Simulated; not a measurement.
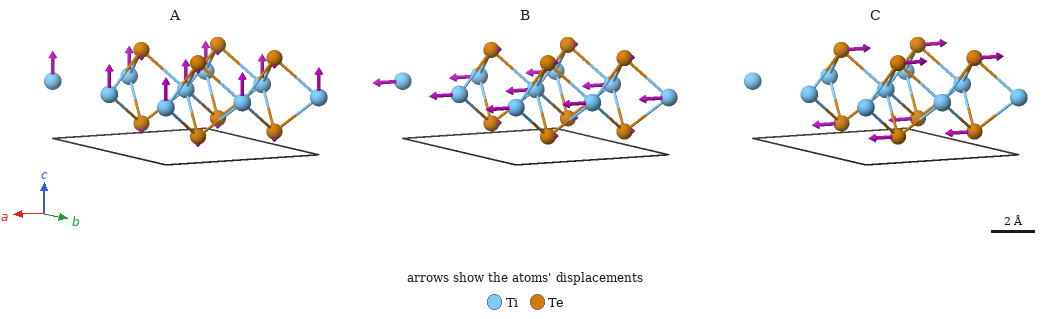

Modes of a free-standing layer of TiTe2 (a generated structure), space group P-6m2 (No. 187), at the zone centre (one member of each degenerate set). The purple arrows are the displacements of the atoms (eigenvector over the root of the mass), of arbitrary overall length and sign. A ball-and-stick model of the 2 × 2 repeat of the cell, outlined in the plane, without the vacuum, seen from a free direction.

These are results of DFT PBE, scalar-relativistic, plane waves, PAW, not measurements.

Frequencies are those without the non-analytic (LO–TO) term.

**Which are infrared-active and which Raman-active?**

A is A₂″, infrared-active by symmetry (256 cm⁻¹). B is E′, infrared- and Raman-active by symmetry (187 cm⁻¹). C is E″, Raman-active by symmetry (57 cm⁻¹).

Cost: the PBE phonon run behind this took 3.1 min on one thread of AMD EPYC 9R45 (Zen 5), with a peak memory of 1.6 GiB. The host was shared, so the time is rough. The program was a development build.
